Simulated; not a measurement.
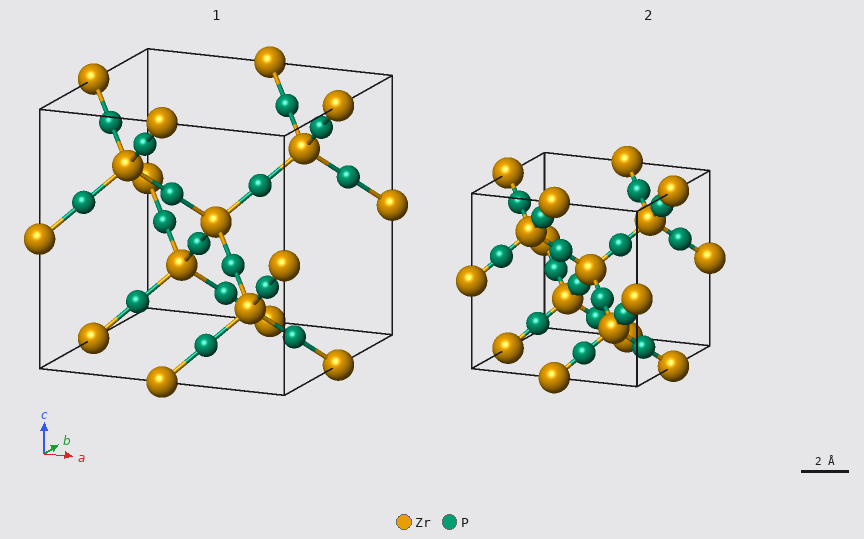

Two geometries of a crystal of ZrP₂ (built on the beta-cristobalite_227 type) (coarse preliminary run), drawn at one scale. One is the start of a relaxation, the other its converged end. Style: ball-and-stick. Shown: the conventional cell (4 times the calculation's cell), slightly off an axis. Lengths and directions refer to the drawn axes.

The calculation used DFT PBE, scalar-relativistic, plane waves, PAW. Settings: plane-wave cutoff 420 eV; k-point mesh 4 × 4 × 4; occupations gaussian; smearing width 0.1 eV; no spin polarisation; cell and atoms relaxed; force threshold 0.04 eV/Å; at most 70 steps.

**Which geometry has the lower energy?**

Structure 1 is the relaxed one. Case: beta-cristobalite type (Fd-3m, No. 227). The atoms keep their places relative to the cell (all moves are under 0.005 Å). The drawn cell changes as follows: a = b = c 7.750 → 11.473 Å (+48.0 %); the volume changes by +224.4 %. Among the contacts that change: Zr–Zr 3.356 → 4.968 Å, P–P 2.740 → 4.056 Å, P–Zr 1.678 → 2.484 Å. The space group stays Fd-3m (No. 227). After 10 accepted moves (12 points after the start) the energy has fallen by 10057 meV per atom. All forces vanish by symmetry, so only the cell relaxes. Pressure: 166.69 GPa at the start and −0.23 GPa at the end. At 2 points the geometry stayed and the basis and grid were re-selected for the new cell (energy shift of 484 meV per atom at most each time). The run took 39 s on 1 thread of Intel(R) Xeon(R) Platinum 8375C CPU @ 2.90GHz (Ice Lake), on a shared host, peak memory 0.59 GiB.
